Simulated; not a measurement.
GW calculation, with input and output: HfS2

HfS2 (P-3m1, 3 atoms in the cell), computed with G0W0 on PBE, plane waves, norm-conserving pseudopotentials, no spin polarisation.

The structure was built on a prototype by a generator. The geometry comes from this level: r2scan-rvv10.

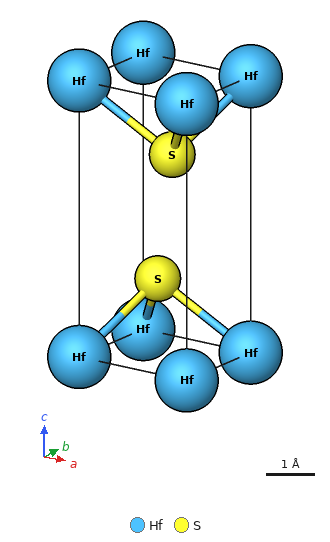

**Figure 1.** The input geometry (ball-and-stick view of the cell of the calculation, seen slightly off an axis).

Key numbers:

```json
{"quantity": "outcome", "value": "converged"}
{"quantity": "space group (tolerance 0.01 Å)", "value": "P-3m1 (164)"}
{"quantity": "electrons treated", "value": "24"}
{"quantity": "free energy", "value": "−2138.6180 eV"}
{"quantity": "Fermi energy", "value": "7.289 eV"}
{"quantity": "gap on the k-point mesh", "value": "1.06 eV"}
{"quantity": "quasiparticle gap on the mesh", "value": "1.94 eV"}
{"quantity": "hardware", "value": "2 threads of Arm Neoverse V1, 24 GiB of memory available, shared host"}
{"quantity": "wall time", "value": "2.6 min (CPU time 5.2 min)"}
{"quantity": "peak memory", "value": "0.75 GiB"}
```

Remarks:

The GW levels are not extrapolated in basis or mesh. Spin–orbit coupling is left out, which matters for Hf.

The input:
```yaml
crystal:
  lattice:
    - [3.6302959548, 0.0, 0.0]
    - [-1.8151479774, 3.1439285202, 0.0]
    - [0.0, 0.0, 5.8783581652]
  atoms:
    - { symbol: Hf, position: [0.0, 0.0, 0.0] }
    - { symbol: S, position: [0.3333333333, 0.6666666667, 0.2446279706] }
    - { symbol: S, position: [0.6666666667, 0.3333333333, 0.7553720294] }
kpoints:
  mp_grid: { grid: [6, 6, 2] }
hamiltonian:
  xc: pbe
  pseudopotentials: { kind: nc }
scf:
  occupations: { method: fixed }
gw:
  n_empty_bands: 252
  ecut_chi: 140
  qp_bands: [v2, c2]
  qp_kpoints: band_edges
  screening: { model: contour_deformation }
```

Launch command:
```bash
dft run input.yaml --threads 2 --pin off --max-ram 3686MiB --backend cpu --events-out ev --progress --plain --runs-dir out
```

Log:
```
Engine: dft, aarch64-unknown-linux-gnu
Pseudopotentials: kind: nc
Pseudopotential: Hf, nc, valence charge 12, recommended cutoff 789.130201 eV (normal), Hf.nc.paw (PseudoDojo's, or run here from an input of PseudoDojo's: the run reads no file of this project's for it)
Pseudopotential: S, nc, valence charge 6, recommended cutoff 770 eV (normal), S.nc.paw (PseudoDojo's, or run here from an input of PseudoDojo's: the run reads no file of this project's for it)
Functional definition: PBE
  parameter kappa = 0.804
  parameter beta = 0.06672455060314922
  exchange = pbe_x(kappa = kappa, mu = beta*pi^2/3)
  correlation = pbe_c(beta = beta)
Crystal: 3 atoms, lattice volume = 67.092 Å³
Basis set: ecut = 789.130201 eV, 3393 PW (Γ)
Bands: 16, of which v1, the nominal top of the filled ones, is band 12 counted from 1 (11 counted from 0)
Symmetry: 12 space group operations
Space group: P-3m1 (ITA 164), of the structure as read, at distance tolerance 4.1e-5 Å
k-points: 14 of 72
Non-local potential: Hf, projectors of the file, l = 0: 2, l = 1: 2, l = 2: 2, l = 3: 2
Non-local potential: S, projectors of the file, l = 0: 2, l = 1: 2, l = 2: 2
Initial density: superposition of atomic densities (chi_scale 0.1, normalization cell, long waves kept (reshape's long-wave potential 0.06 eV rms))
Initial wavefunctions: pseudopotential atomic-orbital guess
Functional: x = pbe(κ = 0.804, μ = 0.2195149727645171), c = pbe(β = 0.06672455060314922)
SCF iter   1: F=—  HF=-2139.473033 eV  |F-HF|=—  |Δ(HF+E_count)|=         —  Δρ=4.49e-2  dr2=3.71e0  ethr=3.10e-3  ⟨swp⟩=5.5  Hψ=1216  notcnv=0  defer=24
preconditioner: auto → Resta (q_TF=auto, 2.299 Å⁻¹)  ε∞=5.9  [insulator: Δε(μ)=0.894 eV  Ē_g=8.161 eV  n_scr=22 (ndim 8)  ℏωp=18.1 eV  f_vac=0.001  ε∞_Penn≈5.9]
SCF iter   2: F=—  HF=-2138.742003 eV  |F-HF|=—  |Δ(HF+E_count)|=   7.31e-1  Δρ=2.14e-2  dr2=6.07e-1  ethr=3.10e-3  ⟨swp⟩=3.1  Hψ=481  notcnv=0  defer=23
SCF iter   3: F=—  HF=-2138.616316 eV  |F-HF|=—  |Δ(HF+E_count)|=   1.26e-1  Δρ=6.94e-3  dr2=4.04e-2  ethr=2.53e-3  ⟨swp⟩=2.2  Hψ=351  notcnv=0  defer=24
SCF iter   4: F=—  HF=-2138.615370 eV  |F-HF|=—  |Δ(HF+E_count)|=   9.46e-4  Δρ=2.08e-3  dr2=5.24e-3  ethr=1.68e-4  ⟨swp⟩=2.8  Hψ=391  notcnv=0  defer=25
SCF iter   5: F=—  HF=-2138.617540 eV  |F-HF|=—  |Δ(HF+E_count)|=   2.17e-3  Δρ=6.90e-4  dr2=2.68e-4  ethr=2.18e-5  ⟨swp⟩=2.6  Hψ=407  notcnv=0  defer=26
SCF iter   6: F=—  HF=-2138.618032 eV  |F-HF|=—  |Δ(HF+E_count)|=   4.92e-4  Δρ=1.40e-4  dr2=3.66e-5  ethr=1.11e-6  ⟨swp⟩=3.0  Hψ=450  notcnv=0  defer=26
SCF iter   7: F=—  HF=-2138.618039 eV  |F-HF|=—  |Δ(HF+E_count)|=   6.32e-6  Δρ=4.52e-5  dr2=2.89e-6  ethr=1.53e-7  ⟨swp⟩=2.1  Hψ=339  notcnv=0  defer=22
SCF iter   8: F=—  HF=-2138.618041 eV  |F-HF|=—  |Δ(HF+E_count)|=   2.76e-6  Δρ=1.20e-5  dr2=2.81e-7  ethr=1.21e-8  ⟨swp⟩=3.2  Hψ=451  notcnv=0  defer=23
SCF iter   9: F=-2138.618041 eV  HF=-2138.618041 eV  |F-HF|=2.41e-9  |Δ(HF+E_count)|=   1.25e-8  Δρ=2.21e-6  dr2=5.28e-9  ethr=4.17e-10  ⟨swp⟩=11.1  Hψ=1207  notcnv=0
SCF 1 converged in 9 iterations: F = -2138.618041 eV  dr2 = 5.28e-9
NSCF: frozen V_eff on 14 k-points
G₀W₀ screening: q 1/14
G₀W₀ screening: q 2/14 (q-point 11)
G₀W₀ screening: q 3/14 (q-point 12)
G₀W₀ screening: q 4/14 (q-point 3)
G₀W₀ screening: q 5/14 (q-point 4)
G₀W₀ screening: q 6/14 (q-point 5)
G₀W₀ screening: q 7/14 (q-point 6)
G₀W₀ screening: q 8/14 (q-point 9)
G₀W₀ screening: q 9/14 (q-point 10)
G₀W₀ screening: q 10/14 (q-point 7)
G₀W₀ screening: q 11/14 (q-point 8)
G₀W₀ screening: q 12/14 (q-point 13)
G₀W₀ screening: q 13/14 (q-point 14)
G₀W₀ screening: q 14/14 (q-point 2)
G₀W₀ self-energy: k 1/11
G₀W₀ self-energy: k 2/11
G₀W₀ self-energy: k 3/11
G₀W₀ self-energy: k 4/11
G₀W₀ self-energy: k 5/11
G₀W₀ self-energy: k 6/11
G₀W₀ self-energy: k 7/11
G₀W₀ self-energy: k 8/11
G₀W₀ self-energy: k 9/11
G₀W₀ self-energy: k 10/11
G₀W₀ self-energy: k 11/11
SCF converged after 9 iterations
Free energy (F): -2138.618041 eV
Harris-Foulkes:  -2138.618041 eV  (|F-HF|=2.41e-9)
Internal energy: -2138.618041 eV  (E = F + TS)
E sigma→0 (E₀):  -2138.618041 eV
Fermi energy:    7.288582 eV
--- Per-component energies (eV) ---
  E_band       = -211.240548
  E_kinetic    = 602.148446
  E_local      = -1487.748792  (includes V_loc(G=0)·N_el)
  E_nonlocal   = 157.002672
  E_hartree    = 465.829950
  E_xc         = -559.580549
  E_vxc        = -414.304818  (∫ρ·V_xc dr)
  E_ewald      = -1316.269767
  E_smearing   = -0.000000  (= −TS)
  E_closure    = 0.000000  (closes the sum)
  Σ components = -2138.618041   (vs F -2138.618041, Δ=0.00e0)
--- Band table (eV; the first three rows and the last of 14) ---
  k-point 0: bands = ["-54.8063", "-23.4539", "-23.3414", "-23.3414", "-5.8520", "-4.1174", "2.5103", "4.4583", "4.4583", "7.1760", "7.1760", "7.2886", "9.2444", "9.2444", "9.8881", "12.6801"]
  k-point 1: bands = ["-54.8063", "-23.4541", "-23.3414", "-23.3414", "-5.6190", "-4.5092", "3.6381", "4.4983", "4.4983", "5.4545", "7.0431", "7.0431", "9.2007", "9.2007", "10.1475", "13.1136"]
  k-point 2: bands = ["-54.8047", "-23.4444", "-23.3906", "-23.3524", "-5.5402", "-4.1714", "2.8952", "4.1675", "4.6135", "5.5988", "6.5665", "7.1994", "9.1356", "9.9929", "10.3380", "12.3171"]
  k-point 13: bands = ["-54.7990", "-23.4755", "-23.4755", "-23.4110", "-4.2685", "-4.2685", "3.5294", "3.5475", "3.5475", "5.0692", "5.4574", "5.4574", "10.0391", "10.6208", "10.6208", "13.5169"]
--- G₀W₀: contour deformation, 7 samples at zero and on the imaginary axis and 1 off it, 72 q-points, 252 empty bands' worth ---
  eigenvalues of the whole cell's RPA ε∞ on this k-mesh (on a slab, of 1 + 4πα/V) = 4.9808, 11.1491, 11.1491; static W/v taken at q = 0 is 0.129971
  bands read: the sum over 264 bands ends inside a degenerate multiplet in 1 slot, whose members it reads at an even weight; the widest, k=1: bands 264 to 265 (counted from 1) at 1/2 each
  gw.qp_kpoints: band_edges: 11 of 14 stored k-points solved, in 1 pass; an edge of the gap read off the rows below is read off those points alone
    valence top: of the k-points left out ik 8 came nearest to being solved in a further pass, in band 12 (counted from 1, as in the quasiparticle table): it holds the edge there only if its correction is more favourable than any solved in that band by at least 0.582 eV; those differ by 0.102 eV
    conduction bottom: of the k-points left out ik 11 came nearest to being solved in a further pass, in band 13 (counted from 1, as in the quasiparticle table): it holds the edge there only if its correction is more favourable than any solved in that band by at least 0.862 eV; those differ by 0.119 eV
    ik  band        ε_KS         Σx   Σc(E_QP)       V_xc       Z   E_QP_lin       E_QP  E_QP is
     0    11      7.1760   -18.3659     1.6633   -16.1160  0.7488     6.5830     6.5894  root
     0    12      7.2886   -18.1596     1.8099   -15.7584  0.7405     6.6898     6.6973  root
     0    13      9.2444   -10.7349    -4.7818   -15.9117  0.7555     9.6430     9.6394  root
     0    14      9.2444   -10.7349    -4.7818   -15.9117  0.7555     9.6430     9.6394  root
     1    11      7.0431   -18.2675     1.7146   -15.9581  0.7474     6.4415     6.4484  root
     1    12      7.0431   -18.2675     1.7146   -15.9581  0.7474     6.4415     6.4484  root
     1    13      9.2007   -10.6368    -4.7638   -15.7900  0.7563     9.5935     9.5901  root
     1    14      9.2007   -10.6368    -4.7638   -15.7900  0.7563     9.5935     9.5901  root
     2    11      6.5665   -17.9512     1.6772   -15.6915  0.7447     5.9769     5.9841  root
     2    12      7.1994   -18.2603     1.8551   -15.8221  0.7390     6.6091     6.6164  root
     2    13      9.1356   -10.4265    -4.5687   -15.3466  0.7558     9.4898     9.4871  root
     2    14      9.9929   -11.0600    -4.9657   -16.4029  0.7397    10.3738    10.3700  root
     3    11      6.2554   -17.6882     2.1751   -14.8736  0.7305     5.6044     5.6159  root
     3    12      6.4964   -17.8736     1.7029   -15.5824  0.7439     5.9005     5.9081  root
     3    13      9.0827   -10.3485    -4.5439   -15.2355  0.7578     9.4282     9.4257  root
     3    14      9.9975   -11.0882    -4.9658   -16.4301  0.7391    10.3773    10.3736  root
     4    11      6.0037   -18.1130     2.0839   -15.3838  0.7368     5.3477     5.3585  root
     4    12      6.2087   -17.7296     2.1273   -14.9952  0.7270     5.5917     5.6017  root
     4    13      8.6774   -10.2634    -4.2084   -14.7709  0.7593     8.9781     8.9764  root
     4    14     10.8692   -11.1625    -5.5719   -17.1519  0.7242    11.2924    11.2867  root
     5    11      6.1351   -18.2143     2.0266   -15.5486  0.7393     5.4859     5.4961  root
     5    12      6.3307   -18.0449     2.2113   -15.1993  0.7300     5.6854     5.6966  root
     5    13      8.5668    -9.9195    -4.2765   -14.4972  0.7624     8.8697     8.8680  root
     5    14     10.9465   -11.3340    -5.6191   -17.3712  0.7206    11.3701    11.3646  root
     6    11      5.3135   -17.5926     2.6774   -14.2461  0.7053     4.6263     4.6444  root
     6    12      5.9236   -18.2867     2.2605   -15.3482  0.7351     5.2332     5.2457  root
     6    13      8.4933   -10.3228    -4.0471   -14.6479  0.7599     8.7726     8.7713  root
     6    14     11.3078   -11.7327    -5.9406   -18.1292  0.7178    11.7711    11.7636  root
     7    11      6.1789   -18.5019     2.1654   -15.6714  0.7394     5.5030     5.5139  root
     7    12      6.3808   -18.3219     2.1964   -15.4850  0.7312     5.7293     5.7404  root
     7    13      8.3516    -9.9655    -4.1482   -14.4027  0.7624     8.6419     8.6405  root
     7    14     11.2918   -11.7488    -5.8768   -18.0853  0.7205    11.7588    11.7514  root
     9    11      5.5188   -17.6923     2.0645   -15.0295  0.7277     4.9109     4.9206  root
     9    12      6.4544   -18.0924     2.2001   -15.2565  0.7323     5.8078     5.8186  root
     9    13      9.6839   -10.5204    -4.9540   -15.8435  0.7436    10.0568    10.0529  root
     9    14      9.7096   -10.5321    -4.4707   -15.2999  0.7503    10.0089    10.0066  root
    10    11      5.1328   -18.3634     2.6010   -15.1370  0.7140     4.4949     4.5073  root
    10    12      5.8087   -17.9994     2.3755   -14.9759  0.7236     5.1481     5.1608  root
    10    13      9.4159   -10.6777    -4.4581   -15.4398  0.7488     9.7220     9.7198  root
    10    14     10.7761   -11.0068    -5.2433   -16.6362  0.7277    11.1667    11.1622  root
    13    11      5.4574   -18.6106     2.5022   -15.5319  0.7062     4.8745     4.8810  root
    13    12      5.4574   -18.6106     2.5022   -15.5319  0.7062     4.8745     4.8810  root
    13    13     10.0391   -10.3457    -5.2791   -16.0222  0.7440    10.4409    10.4365  root
    13    14     10.6208   -10.3969    -5.2624   -16.0240  0.7298    10.9892    10.9854  root
```

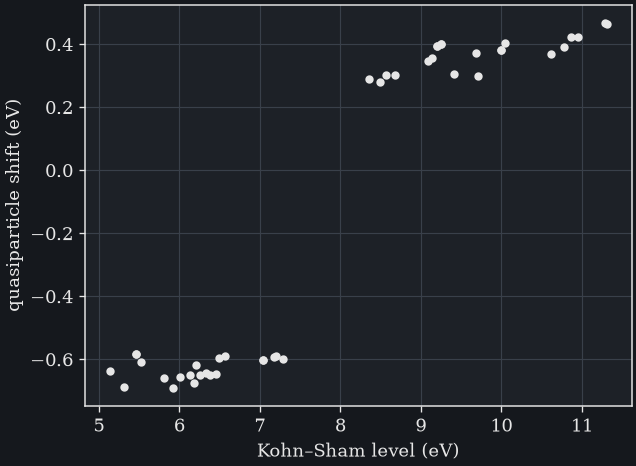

**Figure 2.** Quasiparticle corrections (linearised) against the Kohn–Sham levels, for the bands and k-points computed. On this mesh the gap goes from 1.06 to 1.94 eV.
